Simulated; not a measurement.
ScF3: band-structure calculation

ScF3 (Cmcm, 8 atoms in the cell), computed with DFT, r2SCAN+rVV10, plane waves, PAW, no spin polarisation.

The structure was built on a prototype by a generator. The geometry comes from this level: r2scan-rvv10. Figures and captions count atoms from 1; the log counts them from 0 in places.

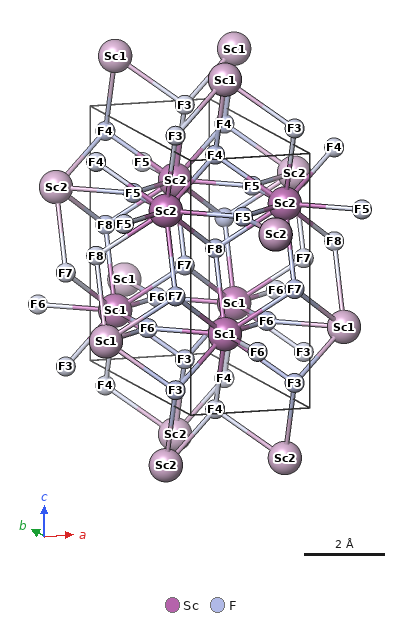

*The structure (ball-and-stick view of the cell 2 times as large as that of the calculation, set on its symmetry axes, seen slightly off an axis; neighbours outside the cell are drawn fainter; atoms are numbered from 1 in the order of the input). An atom can appear more than once, as a periodic image.*

## Results in brief

| quantity | value |
| --- | --- |
| outcome | converged |
| space group (tolerance 0.01 Å) | Cmcm (63) |
| electrons treated | 64 |
| free energy | −9152.1913 eV |
| Fermi energy | 8.152 eV |
| gap on the k-point mesh | 5.98 eV |
| pressure | −0.02 GPa |
| largest force (length of the vector) | 0.004 eV/Å |
| hardware | 4 threads of Arm Neoverse V1, 24 GiB of memory available, shared host |
| wall time | 15 s (CPU time 60 s) |
| peak memory | 0.88 GiB |

## Input
```yaml
crystal:
  lattice:
    - [1.5776065269, -3.9812246769, 0.0]
    - [1.5776065269, 3.9812246769, 0.0]
    - [0.0, 0.0, 6.5070468652]
  atoms:
    - { symbol: Sc, position: [0.2479773122, 0.7520226878, 0.25] }
    - { symbol: Sc, position: [0.7520226878, 0.2479773122, 0.75] }
    - { symbol: F, position: [0.8489104755, 0.1510895245, 0.0656410009] }
    - { symbol: F, position: [0.1510895245, 0.8489104755, 0.9343589991] }
    - { symbol: F, position: [0.4276166092, 0.5723833908, 0.75] }
    - { symbol: F, position: [0.5723833908, 0.4276166092, 0.25] }
    - { symbol: F, position: [0.8489104755, 0.1510895245, 0.4343589991] }
    - { symbol: F, position: [0.1510895245, 0.8489104755, 0.5656410009] }
kpoints:
  mp_grid: { grid: [10, 10, 4] }
  band_path:
    path:
      - [0.0, 0.0, 0.0]
      - [-0.5, 0.5, 0.0]
      - [-0.2892558172, 0.7107441828, 0.0]
      - [0.2892558172, 0.2892558172, 0.0]
      - [0.0, 0.0, 0.5]
      - [0.2892558172, 0.2892558172, 0.5]
      - [-0.2892558172, 0.7107441828, 0.5]
      - [-0.5, 0.5, 0.5]
      - [0.0, 0.5, 0.0]
    npoints: 1
hamiltonian:
  xc: r2scan
  dispersion: rvv10
scf:
  occupations: { method: fermi_dirac, width: 0.03 }
  n_extra_bands: 6
output:
  forces: true
  stress: true
  eigenvalues: true
```

Launched with:
```bash
dft run input.yaml --threads 4 --pin off --max-ram 4608MiB --backend cpu --events-out ev --progress --plain --runs-dir out
```

## What the program printed
```
scf.n_extra_bands = 6 over 32 filled bands (N_el = 64.0): the run solves 38 bands
Engine: dft, aarch64-unknown-linux-gnu
Pseudopotentials: kind: paw
Pseudopotential: Sc, paw, valence charge 11, recommended cutoff 500 eV (meta_gga), Sc.paw
Pseudopotential: F, paw, valence charge 7, recommended cutoff 500 eV (meta_gga), F.paw
Functional definition: r2SCAN+rVV10
  parameter k0 = 0.174
  parameter k1 = 0.065
  parameter a1 = 4.9479
  exchange = r2scan_x(k0 = k0, k1 = k1, a1 = a1)
  correlation = r2scan_c + rvv10(11.95, 0.0093)
Crystal: 8 atoms, lattice volume = 81.739 Å³
Basis set: ecut = 500 eV, 2069 PW (Γ), exchange–correlation on 144×144×216 points (64 copies of the dense FFT grid, shifted against one another)
Bands: 38, of which v1, the nominal top of the filled ones, is band 32 counted from 1 (31 counted from 0)
Symmetry: 8 space group operations
Space group: Cmcm (ITA 63), of the structure as read, at distance tolerance 4.3e-5 Å
k-points: 93 of 400
Non-local potential: Sc, projectors of the file, l = 0: 3, l = 1: 2, l = 2: 3, l = 3: 1
Non-local potential: F, projectors of the file, l = 0: 2, l = 1: 2, l = 2: 1
PAW form: soft (Blöchl's): semilocal exchange-correlation on the pseudo side does not see the compensation charge
rVV10 density: all electrons in the spheres
PAW frozen core: Sc, regenerated for the run's functional (the file was generated under x = pbe(κ = 0.804, μ = 0.2195149727645171), c = pbe(β = 0.06672455060314922))
PAW frozen core: F, regenerated for the run's functional (the file was generated under x = pbe(κ = 0.804, μ = 0.2195149727645171), c = pbe(β = 0.06672455060314922))
PAW one-centre angular grid: Sc, 590 points (default); XC on 160 Gauss nodes
PAW one-centre angular grid: F, 302 points (default); XC on 160 Gauss nodes
Initial density: superposition of atomic densities (neutral atoms: chi_scale 0, normalization atom), corrected by the library's trained network
Initial wavefunctions: pseudopotential atomic-orbital guess
Functional: x = r2scan, c = r2scan + rvv10(b = 11.95, C = 0.0093); τ floored in thin density (d = 2e-4 eV/Å³)
SCF iter   1: F=—  HF=-9152.089992 eV  |F-HF|=—  |Δ(HF+E_count)|=         —  Δρ=1.56e-2  dr2=2.23e-1  dr2_τ=2.54e-1  ethr=1.77e-3  ⟨swp⟩=5.9  Hψ=13746  notcnv=0
preconditioner: auto → Resta (q_TF=auto, 2.619 Å⁻¹)  ε∞=4.0  [insulator: Δε(μ)=6.491 eV  Ē_g=18.225 eV  σ=0.030 eV  W_gap=1.00  n_scr=26 (ndim 8)  ℏωp=31.8 eV  f_vac=0.034  D(μ)=0.00/eV (n_scr^D=0)  ε∞_Penn≈4.0]
SCF iter   2: F=—  HF=-9152.196563 eV  |F-HF|=—  |Δ(HF+E_count)|=   1.07e-1  Δρ=6.17e-3  dr2=2.00e-2  dr2_τ=4.06e-3  ethr=3.48e-4  ⟨swp⟩=3.7  Hψ=7534  notcnv=0  defer=176
SCF iter   3: F=—  HF=-9152.191764 eV  |F-HF|=—  |Δ(HF+E_count)|=   4.80e-3  Δρ=2.19e-3  dr2=3.02e-3  dr2_τ=3.85e-4  ethr=3.13e-5  ⟨swp⟩=2.0  Hψ=6444  notcnv=0  defer=176
SCF iter   4: F=—  HF=-9152.191240 eV  |F-HF|=—  |Δ(HF+E_count)|=   5.24e-4  Δρ=5.18e-4  dr2=1.27e-4  dr2_τ=2.59e-5  ethr=4.72e-6  ⟨swp⟩=2.0  Hψ=5665  notcnv=0  defer=176
SCF iter   5: F=—  HF=-9152.191278 eV  |F-HF|=—  |Δ(HF+E_count)|=   3.83e-5  Δρ=1.53e-4  dr2=1.26e-5  dr2_τ=1.46e-6  ethr=1.99e-7  ⟨swp⟩=2.0  Hψ=6125  notcnv=0  defer=176
SCF iter   6: F=—  HF=-9152.191279 eV  |F-HF|=—  |Δ(HF+E_count)|=   5.14e-7  Δρ=6.36e-5  dr2=2.31e-6  dr2_τ=2.45e-7  ethr=1.96e-8  ⟨swp⟩=2.0  Hψ=5267  notcnv=0  defer=176
SCF iter   7: F=-9152.191279 eV  HF=-9152.191279 eV  |F-HF|=6.56e-9  |Δ(HF+E_count)|=   1.32e-7  Δρ=1.08e-5  dr2=9.21e-8  dr2_τ=8.24e-9  ethr=1.56e-10  ⟨swp⟩=7.9  Hψ=17020  notcnv=0
SCF 1 converged in 7 iterations: F = -9152.191279 eV  dr2 = 9.21e-8
  greatest PAW one-centre occupation: 0.998 electrons in one spin orbital (limit 2), on the Sc atom at site 1 (counted from 0), in its partial waves of l = 0
NSCF: frozen V_eff on 9 k-points
SCF converged after 7 iterations
Free energy (F): -9152.191279 eV
Harris-Foulkes:  -9152.191279 eV  (|F-HF|=6.56e-9)
Internal energy: -9152.191279 eV  (E = F + TS)
E sigma→0 (E₀):  -9152.191279 eV
Fermi energy:    8.151579 eV
--- Per-component energies (eV) ---
  E_band       = -513.867888
  E_kinetic    = 1777.044762
  E_local      = -4490.127889  (includes V_loc(G=0)·N_el)
  E_nonlocal   = 586.507579
  E_hartree    = 1591.181189
  E_xc         = -679.249660
  E_vxc        = -986.901002  (∫ρ·V_xc dr)
  E_paw        = -3141.689778  (= ΣΔE_a)
  E_vpaw       = -651.855466  (= ΣTr[D̂ρ^β])
  E_aug_tail   = 0.003974  (compensation charges beyond the density's cutoff)
  E_vtau       = 69.084124  (kinetic-family band-sum trace: ∫τ·v_τ [+ j·A + Jᵃ·Aᵃ] dr)
  E_ewald      = -4795.196123
  E_core_change = -0.665333  (= ΣΔE_core)
  E_smearing   = -0.000000  (= −TS)
  E_closure    = -0.000000  (closes the sum)
  Σ components = -9152.191279   (vs F -9152.191279, Δ=0.00e0)
--- Forces (eV/Å), atoms counted from 1 ---
  atom   1  Sc    -0.00000000    -0.00283798    -0.00000000
  atom   2  Sc     0.00000000     0.00283798     0.00000000
  atom   3  F      0.00000000    -0.00266719     0.00273568
  atom   4  F     -0.00000000     0.00266719    -0.00273568
  atom   5  F      0.00000000    -0.00281980    -0.00000000
  atom   6  F     -0.00000000     0.00281980     0.00000000
  atom   7  F      0.00000000    -0.00266719    -0.00273568
  atom   8  F     -0.00000000     0.00266719     0.00273568
  max |Σ_I F_I| component: 6.94e-18 eV/Å
--- Stress (GPa, compression-positive) ---
       -0.003718      -0.000000      -0.000000
       -0.000000      -0.046348      -0.000000
       -0.000000      -0.000000      -0.001434
  P = ⅓ Tr σ = -0.0172 GPa (-0.172 kbar)
--- Band table (eV; the first three rows and the last of 93) ---
  k-point 0: bands = ["-43.6132", "-43.5949", "-21.7269", "-21.3943", "-21.2872", "-21.1369", "-21.0652", "-21.0367", "-17.5190", "-16.5188", "-16.1853", "-16.0073", "-15.7812", "-15.7306", "1.0906", "1.4013", "1.4484", "2.1360", "2.3910", "2.4003", "2.5885", "2.6351", "2.8588", "2.9293", "3.3486", "3.5989", "4.0933", "4.2719", "4.4408", "4.7146", "4.9746", "5.1526", "11.6088", "11.7556", "11.9774", "12.1925", "12.2223", "12.4327"]
  k-point 1: bands = ["-43.6105", "-43.5976", "-21.6537", "-21.3775", "-21.3089", "-21.2326", "-21.0610", "-21.0409", "-17.3684", "-16.6764", "-16.1436", "-16.0301", "-15.7679", "-15.7324", "1.1518", "1.3253", "1.4235", "2.1359", "2.2059", "2.4751", "2.5246", "2.9261", "3.0451", "3.0638", "3.1685", "3.8614", "3.8810", "4.1689", "4.3749", "4.6816", "4.8731", "5.1194", "11.7025", "11.7192", "11.7951", "12.1466", "12.4590", "12.5559"]
  k-point 2: bands = ["-43.6041", "-43.6041", "-21.4646", "-21.4646", "-21.3349", "-21.3349", "-21.0510", "-21.0510", "-17.0212", "-17.0212", "-16.0820", "-16.0820", "-15.7449", "-15.7449", "1.1938", "1.1938", "1.7203", "1.7203", "2.3688", "2.3688", "2.6996", "2.6996", "3.3040", "3.3040", "3.4954", "3.4954", "4.1817", "4.1817", "4.1859", "4.1859", "5.0199", "5.0199", "11.6595", "11.6595", "11.9766", "11.9766", "12.7413", "12.7413"]
  k-point 92: bands = ["-43.6025", "-43.6025", "-21.4774", "-21.4774", "-21.4165", "-21.4165", "-21.0540", "-21.0540", "-16.6970", "-16.6970", "-16.1909", "-16.1909", "-15.8541", "-15.8541", "0.8565", "0.8565", "2.2259", "2.2259", "2.5207", "2.5207", "2.7926", "2.7926", "3.2657", "3.2657", "3.8327", "3.8327", "3.9322", "3.9322", "4.0675", "4.0675", "4.7806", "4.7806", "11.3686", "11.3686", "12.0134", "12.0134", "12.7606", "12.7606"]
```

## File bands.tsv
```
# k_distance	band_0	band_1	band_2	band_3	band_4	band_5	band_6	band_7	band_8	band_9	band_10	band_11	band_12	band_13	band_14	band_15	band_16	band_17	band_18	band_19	band_20	band_21	band_22	band_23	band_24	band_25	band_26	band_27	band_28	band_29	band_30	band_31	band_32	band_33	band_34	band_35	band_36	band_37
# fermi_ev = 8.151579
# lock_threshold_ev = 1e-6
# [0, 0, 0] at k_distance = 0.000000
# [-0.5, 0.5, 0] at k_distance = 0.789102
# [-0.2892558172, 0.7107441828, 0] at k_distance = 1.628440
# [0.2892558172, 0.2892558172, 0] at k_distance = 2.477238
# [0, 0, 0.5] at k_distance = 3.726343
# [0.2892558172, 0.2892558172, 0.5] at k_distance = 4.878372
# [-0.2892558172, 0.7107441828, 0.5] at k_distance = 5.727169
# [-0.5, 0.5, 0.5] at k_distance = 6.566507
# [0, 0.5, 0] at k_distance = 7.741305
# levels_relative_to = fermi_ev
# free_energy_ev = -9152.191279
# largest_residual_norms_ev = 9.829e-4 1.070e-3 1.009e-3 1.002e-3 1.027e-3 9.374e-4 8.682e-4 9.587e-4 2.386e-4 1.856e-4 1.483e-4 8.809e-4 1.545e-4 9.899e-4 5.538e-4 6.410e-4 8.992e-4 1.037e-3 1.110e-3 1.018e-3 1.130e-3 1.349e-3 9.519e-4 9.883e-4 8.568e-4 1.050e-3 9.837e-4 7.391e-4 5.808e-4 6.475e-4 8.984e-4 7.173e-4 1.259e-3 1.332e-3 1.496e-3 1.540e-3 1.177e-3 1.828e-3
0.000000	-51.764743	-51.746482	-29.878484	-29.545895	-29.438784	-29.288498	-29.216755	-29.188309	-25.670627	-24.670366	-24.336909	-24.158880	-23.932806	-23.882147	-7.060935	-6.750264	-6.703223	-6.015530	-5.760553	-5.751253	-5.563054	-5.516489	-5.292781	-5.222253	-4.803010	-4.552721	-4.058265	-3.879711	-3.710782	-3.437007	-3.176998	-2.998993	3.457268	3.604061	3.825781	4.040938	4.070738	4.281160
0.789102	-51.763152	-51.745006	-29.858705	-29.663446	-29.537557	-29.286281	-29.219959	-29.191221	-25.313394	-24.521093	-24.355301	-24.179558	-24.080657	-23.982733	-7.251128	-7.158741	-6.246246	-6.148635	-5.802991	-5.686968	-5.432643	-5.034101	-4.929617	-4.710858	-4.408738	-4.305567	-4.298808	-4.253027	-4.090375	-3.707660	-3.461319	-3.133547	2.985283	3.569469	3.820702	3.991021	4.280622	4.340099
1.628440	-51.720272	-51.715916	-29.931260	-29.929479	-29.473545	-29.367049	-29.329292	-29.325908	-24.586390	-24.575595	-24.574281	-24.403827	-23.981788	-23.971882	-7.240561	-7.130999	-6.843961	-6.336805	-6.035319	-5.820010	-5.521406	-4.995167	-4.935820	-4.910981	-4.803832	-4.327065	-4.229823	-3.980201	-3.896616	-3.613024	-3.486386	-3.434392	3.750847	3.855659	3.913154	4.192096	4.374237	4.516921
2.477238	-51.720272	-51.715916	-29.931260	-29.929479	-29.473545	-29.367049	-29.329292	-29.325908	-24.586390	-24.575595	-24.574281	-24.403827	-23.981788	-23.971882	-7.240561	-7.130999	-6.843961	-6.336805	-6.035319	-5.820010	-5.521406	-4.995167	-4.935820	-4.910981	-4.803832	-4.327065	-4.229823	-3.980201	-3.896616	-3.613024	-3.486386	-3.434392	3.750847	3.855659	3.913154	4.192096	4.374237	4.516921
3.726343	-51.755632	-51.755632	-29.616147	-29.616147	-29.486524	-29.486524	-29.202548	-29.202548	-25.172745	-25.172745	-24.233591	-24.233591	-23.896454	-23.896454	-6.957737	-6.957737	-6.431277	-6.431277	-5.782781	-5.782781	-5.451971	-5.451971	-4.847557	-4.847557	-4.656138	-4.656138	-3.969877	-3.969877	-3.965684	-3.965684	-3.131701	-3.131701	3.507939	3.507940	3.825019	3.825019	4.589749	4.589749
4.878372	-51.718093	-51.718093	-29.973087	-29.973087	-29.361404	-29.361404	-29.332927	-29.332927	-24.627059	-24.627059	-24.475189	-24.475189	-23.960424	-23.960424	-6.904140	-6.904140	-6.502186	-6.502186	-6.236802	-6.236802	-5.557739	-5.557739	-4.835274	-4.835274	-4.538925	-4.538925	-4.008590	-4.008590	-3.725983	-3.725983	-3.501513	-3.501513	3.826797	3.826797	4.062024	4.062024	4.697716	4.697716
5.727169	-51.718093	-51.718093	-29.973087	-29.973087	-29.361404	-29.361404	-29.332927	-29.332927	-24.627059	-24.627059	-24.475189	-24.475189	-23.960424	-23.960424	-6.904140	-6.904140	-6.502186	-6.502186	-6.236802	-6.236802	-5.557739	-5.557739	-4.835274	-4.835274	-4.538925	-4.538925	-4.008590	-4.008590	-3.725983	-3.725983	-3.501513	-3.501513	3.826797	3.826797	4.062024	4.062024	4.697716	4.697716
6.566507	-51.754088	-51.754088	-29.629023	-29.629023	-29.568037	-29.568037	-29.205620	-29.205620	-24.848542	-24.848542	-24.342509	-24.342509	-24.005697	-24.005697	-7.295090	-7.295090	-5.925662	-5.925662	-5.630873	-5.630873	-5.358995	-5.358995	-4.885894	-4.885894	-4.318871	-4.318871	-4.219390	-4.219390	-4.084034	-4.084034	-3.370955	-3.370955	3.217071	3.217071	3.861856	3.861856	4.609015	4.609015
7.741305	-51.715980	-51.715951	-29.978149	-29.966648	-29.393615	-29.388918	-29.321276	-29.314750	-24.640440	-24.584846	-24.480022	-24.420591	-24.005618	-23.982721	-7.250265	-6.994055	-6.687070	-6.413178	-6.298682	-5.657049	-5.610827	-5.423742	-4.928329	-4.778547	-4.748372	-4.391166	-4.096152	-3.831954	-3.802870	-3.760466	-3.531561	-3.472015	3.831864	3.948119	4.113395	4.122290	4.379764	4.454836
```

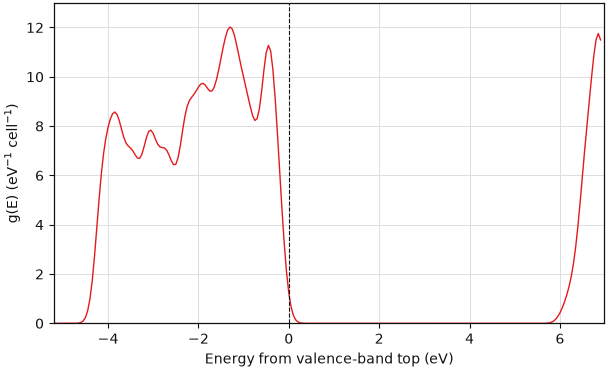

*Density of states (the curve is built from the levels of the k mesh with Gaussians 0.3 eV wide, which also blur the band edges), with energies from the valence-band top.*

There is a gap of 5.98 eV on the k-point mesh. Small ripples come from the finite k-point mesh.
